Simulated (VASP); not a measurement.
## Geometry relaxation, with input and output: Pt (part 2 of 3)

The same run, continued: Pt (P6₃/mmc, 2 atoms in the cell); Kohn-Sham DFT of a periodic cell, BLYP, VASP PAW PBE potentials, recommended, no spin polarisation (VASP 6.6.1); cutoff 600 eV, 13×13×7 k-mesh, fermi-dirac of 0.1 eV. The structure was built on a prototype by a generator; it need not be a known phase.

Geometry of the input (Å; fractional positions):
```
2.7740  0.0000  0.0000
-1.3870  2.4024  0.0000
0.0000  0.0000  4.5300
Pt 0.3333  0.6667  0.2500
Pt 0.6667  0.3333  0.7500
```

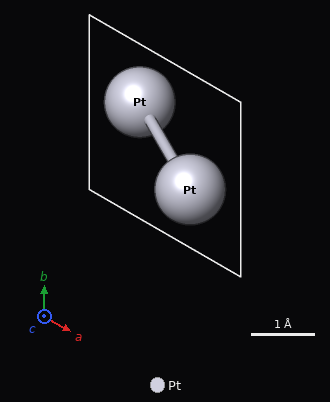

**Figure 1.** The input geometry (ball-and-stick view of the cell of the calculation, along the c axis).

### Parts of OUTCAR, continued
```
 Following reciprocal coordinates:
            Coordinates               Weight
  0.000000  0.000000  0.000000      1.000000
  0.076923  0.000000  0.000000      6.000000
  0.153846  0.000000  0.000000      6.000000
  0.230769  0.000000  0.000000      6.000000
  0.307692  0.000000  0.000000      6.000000
  0.384615  0.000000  0.000000      6.000000
  0.461538  0.000000  0.000000      6.000000
  0.076923  0.076923  0.000000      6.000000
  0.153846  0.076923  0.000000     12.000000
  0.230769  0.076923  0.000000     12.000000
  0.307692  0.076923  0.000000     12.000000
  0.384615  0.076923  0.000000     12.000000
  0.461538  0.076923  0.000000      6.000000
  0.153846  0.153846  0.000000      6.000000
  0.230769  0.153846  0.000000     12.000000
  0.307692  0.153846  0.000000     12.000000
  0.384615  0.153846  0.000000     12.000000
  0.230769  0.230769  0.000000      6.000000
  0.307692  0.230769  0.000000     12.000000
  0.384615  0.230769  0.000000      6.000000
  0.307692  0.307692  0.000000      6.000000
  0.000000  0.000000  0.142857      2.000000
  0.076923  0.000000  0.142857     12.000000
  0.153846  0.000000  0.142857     12.000000
 [... further k-points ...]
   k-points           NKPTS =     84   k-points in BZ     NKDIM =     84   number of bands    NBANDS=     14
   number of dos      NEDOS =    301   number of ions     NIONS =      2
   total plane-waves  NPLWV =  20736
   dimension x,y,z NGX =    24 NGY =   24 NGZ =   36
   dimension x,y,z NGXF=    48 NGYF=   48 NGZF=   72
   ions per type =               2
   NGX,Y,Z   is equivalent  to a cutoff of  14.38, 14.38, 13.21 a.u.
   NGXF,Y,Z  is equivalent  to a cutoff of  28.77, 28.77, 26.42 a.u.
 SYSTEM =  Pt
   PREC   = accura    normal or accurate (medium, high low for compatibility)
   ISTART =      0    job   : 0-new  1-cont  2-samecut
   ICHARG =      2    charge: 1-file 2-atom 10-const
   ISPIN  =      1    spin polarized calculation?
   LNONCOLLINEAR =      F non collinear calculations
   LSORBIT =      F    spin-orbit coupling
   LASPH  =      T    aspherical Exc in radial PAW
   ENCUT  =  600.0 eV  44.10 Ry    6.64 a.u.   5.54  5.54  9.05*2*pi/ulx,y,z
   NELM   =    100;   NELMIN=  2; NELMDL= -5     # of ELM steps
   EDIFF  = 0.1E-05   stopping-criterion for ELM
   LREAL  =      F    real-space projection
   EDIFFG = -.1E-01   stopping-criterion for IOM
   NSW    =     80    number of steps for IOM
   IBRION =      2    ionic relax: 0-MD 1-quasi-New 2-CG
   NFREE  =      1    steps in history (QN), initial steepest desc. (CG)
   ISIF   =      3    stress and relaxation
   ISYM   =      2    0-nonsym 1-usesym 2-fastsym
   POTIM  = 0.5000    time-step for ionic-motion
   TEBEG  =    0.0;   TEEND  =   0.0 temperature during run
   PSTRESS=    0.0 pullay stress
   NELECT =      20.0000    total number of electrons
   NUPDOWN=      -1.0000    fix difference up-down
   EMIN   =  10.00;   EMAX   =-10.00  energy-range for DOS
   EFERMI =   0.00;   METHOD = LEGACY
   ISMEAR =    -1;   SIGMA  =   0.10  broadening in eV -4-tet -1-fermi 0-gaus
   EFERMI_NEDOS =   21; number of points for ismear=-14 and -15
   IALGO  =     38    algorithm
   IMIX   =      4    mixing-type and parameters
     AMIX     =   0.40;   BMIX     =  1.00
     AMIX_MAG =   1.60;   BMIX_MAG =  1.00
  volume/ion in A,a.u.               =      15.09       101.86
  Fermi-wavevector in a.u.,A,eV,Ry     =   1.427136  2.696897 27.711231  2.036718
  Thomas-Fermi vector in A             =   2.547338
   LORBIT       =      0    0 simple, 1 ext, 2 COOP (PROOUT), +10 PAW based schemes
   GGA     = B5    functional components
   LHFCALC =     F    Hartree Fock is set to
   AEXX    =    0.0000 exact exchange contribution
   IVDW    =     0    specifies the selected vdW correction
   LEPSILON=     F    determine dielectric tensor
   LRPA    =     F    only Hartree local field effects (RPA)
 conjugate gradient relaxation of ions
 non-spin polarized calculation
  energy-cutoff  :      600.00
  volume of cell :       30.19
 maximum number of plane-waves:      1032
 NGX is ok and might be reduce to    24
   NGX = 11   NGY = 11   NGZ = 19

--------------------------------------- Ionic step        1  -------------------------------------------

 number of electron      20.0000002 magnetization

 Free energy of the ion-electron system (eV)
  ---------------------------------------------------
  ext. energy  EPLUGINS =         0.00000000
  ---------------------------------------------------
  free energy    TOTEN  =        -9.65968009 eV

  energy without entropy =       -9.53716432  energy(sigma->0) =       -9.59842220

 E-fermi :  11.8456     XC(G=0): -12.7879     alpha+bet :-16.5989

 val. band max:       11.8439440781   @ k =   0.4615   0.0769   0.0000
 cond. band min:      11.8505304987   @ k =   0.2308   0.0769   0.0000
 fundamental gap:      0.0065864206
 Fermi energy:        11.8455614317

 k-point     1 :       0.0000    0.0000    0.0000
  band No.  band energies     occupation
      1       1.7931      2.00000
      2       4.5757      2.00000
      3       8.0441      2.00000
      4       8.1730      2.00000
      5       8.1730      2.00000
      6       8.6718      2.00000
      7       8.6718      2.00000
      8       9.4174      2.00000
      9       9.4174      2.00000
     10      11.5371      1.91247
     11      11.5371      1.91247
     12      11.6615      1.72608
     13      17.6394      0.00000
     14      26.9022      0.00000

 k-point     2 :       0.0769    0.0000    0.0000
  band No.  band energies     occupation
      1       2.0049      2.00000
      2       4.7578      2.00000
      3       7.7980      2.00000
      4       8.3363      2.00000
      5       8.3883      2.00000
      6       8.5824      2.00000
      7       8.8241      2.00000
      8       9.2130      2.00000
      9       9.3057      2.00000
     10      10.2651      2.00000
     11      11.5958      1.84792
     12      13.2185      0.00000
     13      17.6151      0.00000
     14      27.2083      0.00000

 k-point     3 :       0.1538    0.0000    0.0000
  band No.  band energies     occupation
      1       2.6090      2.00000
      2       5.2279      2.00000
      3       7.4585      2.00000
      4       8.2934      2.00000
      5       8.4308      2.00000
      6       8.8108      2.00000
      7       8.8269      2.00000
      8       9.0300      2.00000
      9       9.2643      2.00000
     10       9.5440      2.00000
     11      11.7251      1.53855
     12      14.9818      0.00000
     13      17.5496      0.00000
     14      27.1633      0.00000

 k-point     4 :       0.2308    0.0000    0.0000
  band No.  band energies     occupation
      1       3.4925      2.00000
      2       5.6499      2.00000
      3       7.3416      2.00000
      4       7.4544      2.00000
      5       8.0735      2.00000
      6       8.6967      2.00000
      7       9.1612      2.00000
      8       9.4558      2.00000
      9       9.5449      2.00000
     10       9.9391      2.00000
     11      11.8531      0.96208
     12      16.8163      0.00000
     13      17.4937      0.00000
     14      24.7428      0.00000

 k-point     5 :       0.3077    0.0000    0.0000
  band No.  band energies     occupation
      1       4.3992      2.00000
      2       5.5981      2.00000
      3       6.6496      2.00000
      4       7.6675      2.00000
      5       8.2162      2.00000
      6       8.3884      2.00000
      7       8.8530      2.00000
      8      10.4183      2.00000
      9      10.4314      2.00000
     10      10.7501      1.99997
     11      11.9455      0.53819
     12      17.5978      0.00000
     13      18.6293      0.00000
     14      21.7825      0.00000

 [... the levels of 18 k-points are left out ...]

 k-point    24 :       0.1538    0.0000    0.1429
  band No.  band energies     occupation
      1       2.7990      2.00000
      2       5.2598      2.00000
      3       7.4926      2.00000
      4       7.9764      2.00000
      5       8.1988      2.00000
      6       8.6117      2.00000
      7       8.9812      2.00000
      8       9.1270      2.00000
      9       9.4277      2.00000
     10       9.6510      2.00000
     11      11.6653      1.71690
     12      13.9039      0.00000
     13      19.0954      0.00000
     14      27.1141      0.00000

 [... further k-points ...]

------------------------ aborting loop because EDIFF is reached ----------------------------------------

  FORCE on cell =-STRESS in cart. coord.  units (eV):
  Direction    XX          YY          ZZ          XY          YZ          ZX
  --------------------------------------------------------------------------------------
  -------------------------------------------------------------------------------------
  Total        4.9029679      4.9029679      6.4614161     -0.0000000      0.0000000      0.0000000
  in kB      260.2025153    260.2025153    342.9100031     -0.0000000      0.0000000      0.0000000
  external PRESSURE =     287.7716779 kB  Pullay stress =       0.0000000 kB

 VOLUME and BASIS-vectors are now :
 -----------------------------------------------------------------------------
  energy-cutoff  :      600.00
  volume of cell :       30.19
      direct lattice vectors                 reciprocal lattice vectors
     2.774046741  0.000000000  0.000000000     0.360484193  0.208125646  0.000000000
    -1.387023371  2.402394949  0.000000000     0.000000000  0.416251291  0.000000000
     0.000000000  0.000000000  4.530018328     0.000000000  0.000000000  0.220749659

 POSITION                                       TOTAL-FORCE (eV/Angst)
 -----------------------------------------------------------------------------------
     -0.00000      1.60160      1.13250         0.000000      0.000000     -0.000000
      1.38702      0.80080      3.39751        -0.000000     -0.000000      0.000000
 -----------------------------------------------------------------------------------
    total drift:                                0.000000     -0.000000      0.000000

  FREE ENERGIE OF THE ION-ELECTRON SYSTEM (eV)
  ---------------------------------------------------
  free  energy   TOTEN  =        -9.6596800913 eV

  energy  without entropy=       -9.5371643151  energy(sigma->0) =       -9.59842220

--------------------------------------- Ionic step        2  -------------------------------------------

 number of electron      20.0000000 magnetization

------------------------ aborting loop because EDIFF is reached ----------------------------------------

  FORCE on cell =-STRESS in cart. coord.  units (eV):
  Direction    XX          YY          ZZ          XY          YZ          ZX
  --------------------------------------------------------------------------------------
  -------------------------------------------------------------------------------------
  Total       -6.7184180     -6.7184180     -5.9469205     -0.0000000      0.0000000      0.0000000
  in kB     -246.6747486   -246.6747486   -218.3482941     -0.0000000      0.0000000      0.0000000
  external PRESSURE =    -237.2325971 kB  Pullay stress =       0.0000000 kB

 VOLUME and BASIS-vectors are now :
 -----------------------------------------------------------------------------
  energy-cutoff  :      600.00
  volume of cell :       43.64
      direct lattice vectors                 reciprocal lattice vectors
     3.102122407 -0.000000000  0.000000000     0.322359942  0.186114599 -0.000000000
    -1.551061204  2.686516810  0.000000000     0.000000000  0.372229199 -0.000000000
     0.000000000  0.000000000  5.236057615    -0.000000000 -0.000000000  0.190983384

 POSITION                                       TOTAL-FORCE (eV/Angst)
 -----------------------------------------------------------------------------------
     -0.00000      1.79101      1.30901        -0.000000      0.000000      0.000000
      1.55106      0.89551      3.92704         0.000000     -0.000000      0.000000
 -----------------------------------------------------------------------------------
    total drift:                                0.000000     -0.000000      0.000000

  FREE ENERGIE OF THE ION-ELECTRON SYSTEM (eV)
  ---------------------------------------------------
  free  energy   TOTEN  =        -8.9661779431 eV

  energy  without entropy=       -8.7893330992  energy(sigma->0) =       -8.87775552

--------------------------------------- Ionic step        3  -------------------------------------------

 number of electron      20.0000005 magnetization

------------------------ aborting loop because EDIFF is reached ----------------------------------------

  FORCE on cell =-STRESS in cart. coord.  units (eV):
  Direction    XX          YY          ZZ          XY          YZ          ZX
  --------------------------------------------------------------------------------------
  -------------------------------------------------------------------------------------
  Total       -0.8424443     -0.8424443      0.1562640      0.0000000     -0.0000000      0.0000000
  in kB      -39.5593707    -39.5593707      7.3378222      0.0000000     -0.0000000      0.0000000
  external PRESSURE =     -23.9269731 kB  Pullay stress =       0.0000000 kB

 VOLUME and BASIS-vectors are now :
 -----------------------------------------------------------------------------
  energy-cutoff  :      600.00
  volume of cell :       34.12
      direct lattice vectors                 reciprocal lattice vectors
     2.878512649 -0.000000000  0.000000000     0.347401635  0.200572427 -0.000000000
    -1.439256325  2.492865079  0.000000000     0.000000000  0.401144855 -0.000000000
     0.000000000  0.000000000  4.754835475    -0.000000000 -0.000000000  0.210312219

 POSITION                                       TOTAL-FORCE (eV/Angst)
 -----------------------------------------------------------------------------------
     -0.00000      1.66191      1.18871        -0.000000     -0.000000      0.000000
      1.43926      0.83096      3.56613         0.000000      0.000000      0.000000
```

The BLYP cell relaxation behind this (2 atoms in its input) took 2.2 min (wall time) on one MPI rank of Intel Xeon 6975P-C (Granite Rapids). Launch command: `mpirun -np 1 vasp_std > vasp.out`. The host was shared with other jobs.
